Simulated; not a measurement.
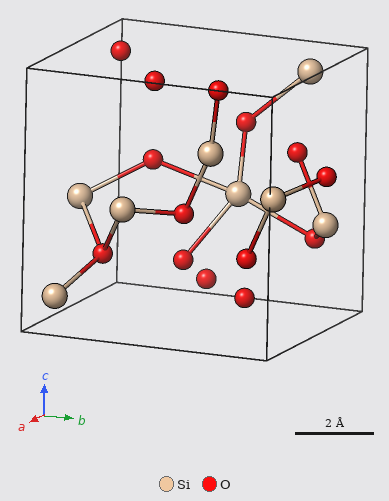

Starting frame of a dynamics run of an amorphous cell of composition SiO2 (21 atoms in the cell). A ball-and-stick model of the simulation cell, seen slightly off an axis.

These are results of DFT PBE, scalar-relativistic, plane waves, PAW, not measurements.

The input:
```yaml
crystal:
  lattice:
    - [6.680116, 0.009788, -0.194728]
    - [0.009788, 6.838988, -0.119718]
    - [-0.194728, -0.119718, 6.886716]
  atoms:
    - { symbol: Si, position: [0.7840301116, 0.6709387758, 0.7091926919] }
    - { symbol: Si, position: [0.1638501144, 0.8313633482, 0.9228711208] }
    - { symbol: Si, position: [0.8620260261, 0.3480479127, 0.4761936363] }
    - { symbol: Si, position: [0.9850507346, 0.1276313162, 0.1469997655] }
    - { symbol: Si, position: [0.2313698951, 0.5750049715, 0.4425438332] }
    - { symbol: Si, position: [0.9587181957, 0.9968617962, 0.6044558107] }
    - { symbol: Si, position: [0.4105728211, 0.000882499, 0.4049858293] }
    - { symbol: O, position: [0.0388148753, 0.3787594786, 0.0622010658] }
    - { symbol: O, position: [0.3781490642, 0.1414762675, 0.9652849767] }
    - { symbol: O, position: [0.397752311, 0.8756250696, 0.6643994056] }
    - { symbol: O, position: [0.378229793, 0.4135944982, 0.2021620724] }
    - { symbol: O, position: [0.5461041777, 0.7303227106, 0.1238589145] }
    - { symbol: O, position: [0.8723595791, 0.7312330489, 0.9723577277] }
    - { symbol: O, position: [0.6573029693, 0.1928188326, 0.253853208] }
    - { symbol: O, position: [0.1789205941, 0.8699489416, 0.2964936177] }
    - { symbol: O, position: [0.2894785887, 0.2480016887, 0.5481101643] }
    - { symbol: O, position: [0.6813111852, 0.3981298168, 0.9359189358] }
    - { symbol: O, position: [0.8248631638, 0.8419599527, 0.3366231325] }
    - { symbol: O, position: [0.1661595482, 0.5753168992, 0.7031605252] }
    - { symbol: O, position: [0.6672429853, 0.5228379169, 0.4425134248] }
    - { symbol: O, position: [0.6780083136, 0.1036142535, 0.6494503783] }
  symmetry: { detect: false }
basis:
  ecutwfc: 320
  xc_grid: 1
kpoints:
  mp_grid: { grid: [1, 1, 1], shift: [0.0, 0.0, 0.0] }
hamiltonian:
  xc: pbe
scf:
  occupations: { method: fermi_dirac, width: 0.3102 }
  lower_state_search: "off"
  convergence: { dr2_threshold: 1.0e-05 }
output:
  forces: true
  stress: true
md:
  timestep: 2.0
  n_steps: 24
  ensemble: nvt_langevin
  friction: 0.03
  temperature: 3600.0
  initial_velocities: maxwell_boltzmann
  seed: 1380
```

Launched with:
```bash
dft run input.yaml --threads 2 --pin off --max-ram 5120MiB --backend cpu --events-out ev --progress --plain --runs-dir out
```

> Predict how the run goes.

Over the second half the temperature averages 5857 K (spread ±644 K). That is above the set 3600 K, because the structure releases potential energy faster than the thermostat removes it. The potential energy still changes at the end, so equilibrium isn't shown. The potential energy in the second half lies on average 636 meV per atom below the first frame. The mean pressure there is 8.5 GPa. Root-mean-square distances from the starting positions over the second half, with the common drift of all atoms taken out: O 0.75 Å, Si 0.52 Å. The heavy atoms stay within a fraction of a molecule's size of their starting places; so short a run doesn't tell a liquid from a solid. Bond changes: 3 O–Si bonds form between 26 fs and 32 fs; one O–O bond forms at about 26 fs; one O–O bond breaks at about 48 fs.

Along the run:

```
time (fs)  potential energy (meV/atom)  T (K)  p (GPa)
      0.0                          0.0   3429    -17.6
      4.0                        -12.4   3299    -17.6
      8.0                        -77.6   4137    -15.6
     12.0                       -169.3   5442    -11.1
     16.0                       -218.8   5814     -4.6
     20.0                       -353.7   5776     -0.6
     24.0                       -481.7   6607      4.8
     28.0                       -437.6   5339     11.2
     32.0                       -403.2   4549     13.8
     36.0                       -590.5   5721      9.8
     40.0                       -759.6   6277      6.2
     44.0                       -863.6   5824      5.1
     48.0                       -960.3   6842      6.7
```

The paths of the atoms:

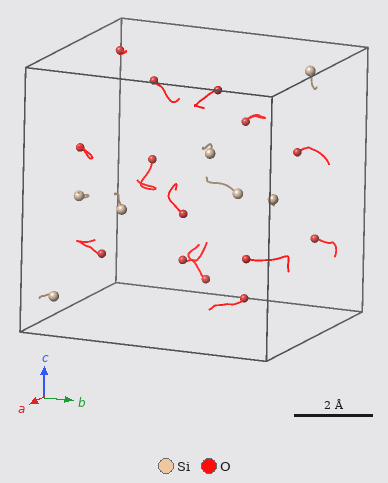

Limits of the set-up: the cutoff lies below the recommended one; the periodic images lie only 6.7 Å apart, so the values are limited by the cell's size.

Run time: a run of the PBE dynamics calculation behind this (21 atoms in its input) took 23 s on 2 threads of Intel Xeon Platinum 8375C (Ice Lake), with a peak memory of 0.4 GiB. The host was shared, so the time is rough. The program was a development build.
